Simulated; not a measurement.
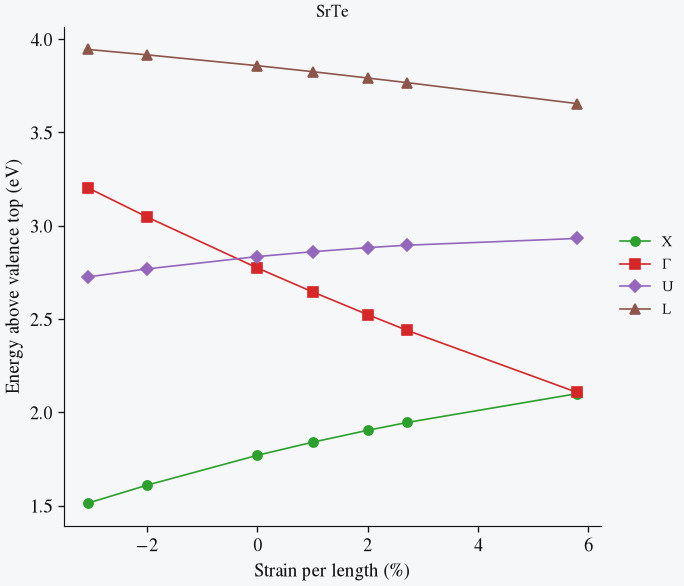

Lowest conduction level at each named k point, counted from the valence-band top at Γ. The names follow the standardised cell of this lattice; in reduced coordinates of the cell that was run, X is (0.5, 0, 0.5), U is (0.625, 0.25, 0.625) and L is (0.5, 0.5, 0.5).

System: rocksalt SrTe, space group Fm-3m, 2 atoms in the primitive cell, relaxed with r2SCAN; unstrained, cubic a = 6.706 Å. All lengths are scaled by the strain listed; symmetry fixes the atoms. Points keep the names and reduced coordinates of the unstrained primitive cell. Level of theory: PBE, built-in PAW set, no spin polarisation, no spin-orbit coupling, 6×6×6 k mesh, 420 eV cutoff, Fermi-Dirac smearing of 0.02 eV.

How does each level move from −3.07 % to +5.79 %?

X rises by 0.59 eV, Γ falls by 1.09 eV, U rises by 0.20 eV and L falls by 0.28 eV.

How fast do the levels move with strain?

Straight lines through the points have slopes of +67 at X, −124 at Γ, +24 at U and −33 at L (meV for each 1 % of strain). The points bend away from straight lines by up to 0.04 eV, so these are means over the range.

The values:
```
 strain  X (eV)  Γ (eV)  U (eV)  L (eV)
−3.07 %    1.51    3.20    2.73    3.95
   −2 %    1.61    3.05    2.77    3.92
    0 %    1.77    2.77    2.83    3.86
   +1 %    1.84    2.65    2.86    3.83
   +2 %    1.90    2.52    2.88    3.79
+2.72 %    1.95    2.44    2.90    3.77
+5.79 %    2.10    2.11    2.93    3.66
```

Spin-orbit coupling is left out, which matters for Te. LDA, GGA and most meta-GGA functionals understate gaps.

Run times: 7 timed runs behind this (PBE single point; inputs of 2 atoms) needed 0.55 to 2.3 s of wall time each (median 0.83 s), on 2 to 4 threads of Arm Neoverse V1 (where recorded). Launch command of the longest: `dft run input.yaml --threads 4 --pin off --max-ram 3686MiB --backend cpu --events-out ev --progress --plain --runs-dir out`. Some hosts were shared, so the times are rough. The program was a development build.
